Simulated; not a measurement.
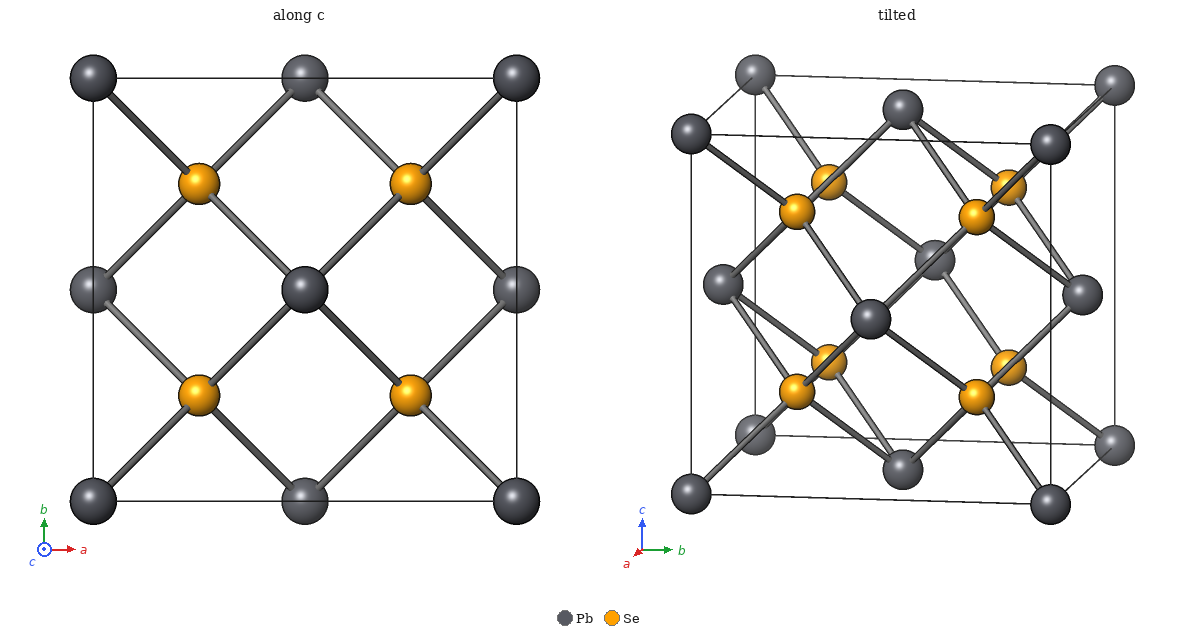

View along the c axis and slightly off an axis, drawn as a ball-and-stick model. The conventional unit cell is outlined; an atom on or near a face, edge or corner is repeated at each equivalent position.

PbSe2, space group Fm-3m (No. 225), a = 7.03 Å, b = 7.03 Å, c = 7.03 Å, α = 90.00°, β = 90.00°, γ = 90.00°.

Electronic-structure method: DFT, r2SCAN+rVV10, plane waves, PAW. Parameters: wavefunction cutoff 500 eV, k-points about 0.19 Å⁻¹ apart, Fermi-Dirac smearing of 0.03 eV, no spin polarisation.

Is it conducting or gapped at this level?

Answer. No gap: in this calculation bands cross the Fermi level.

Give the pressure and its sign.

Answer. The computed pressure is -0.1 GPa, close to zero.

It derives from a structure type filled with these elements by a generator (whether the compound takes this form wasn't checked). Earlier steps of the study, as a rule a relaxation of our own, may have changed the cell and positions, so they can lie some per cent off the listed ones. A calculation with the program used it as input.

Timing: the r2SCAN+rVV10 single point behind this (3 atoms in its input) took 9.1 s of wall time on 2 threads of Arm Neoverse V1, with a peak memory of 0.84 GiB. Command: `dft run input.yaml --threads 2 --pin off --max-ram 2211MiB --backend cpu --events-out ev --progress --plain --runs-dir out`. The host was shared, so the time is rough. The program was a development build.
